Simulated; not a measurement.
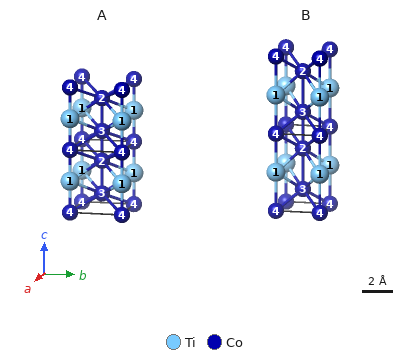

Two geometries of crystalline TiCo3 (a generated structure, set up in P4/mmm) (coarse preliminary run), drawn at one scale. One is the start of a relaxation, the other its converged end. Style: ball-and-stick. Shown: the cell of the calculation, repeated 1 × 1 × 2 with one cell outlined, slightly off an axis.

The calculation used DFT PBE, scalar-relativistic, plane waves, PAW. (plane-wave cutoff 420 eV; k-point mesh 6 × 6 × 4; occupations gaussian; smearing width 0.1 eV; collinear spin; cell and atoms relaxed; force threshold 0.04 eV/Å; at most 70 steps)

Which one is relaxed?

Structure B is the relaxed one. The energy falls by 2.701 eV per cell of the calculation in 9 accepted moves (11 points after the start). Largest force component: 1.6 eV/Å at the start, 0.00092 eV/Å at the end. The pressure goes from 0.92 to 0.07 GPa. At 2 points the geometry stayed and the basis and grid were re-selected for the new cell (energy shift of 0.103 eV per cell of the calculation at most each time). The largest moves relative to the cell, 0.006 Å, are those of Co2 and Co3. Co3 goes along −c. Ti stays in place. The volume changes by −12.1 %, with a = b 3.578 → 3.020 Å (−15.6 %), c 4.295 → 5.299 Å (+23.4 %). Near-neighbour distances that change, for instance: Ti1–Ti1 3.578 → 3.020 Å, Co2–Co3 2.256 → 2.795 Å, Ti1–Co4 2.147 → 2.650 Å, Co2–Co3 (another image) 2.039 → 2.504 Å. The space group stays P4/mmm (No. 123). The run took 100 s on 1 thread of Intel(R) Xeon(R) Platinum 8488C (Sapphire Rapids), on a shared host, peak memory 0.49 GiB.
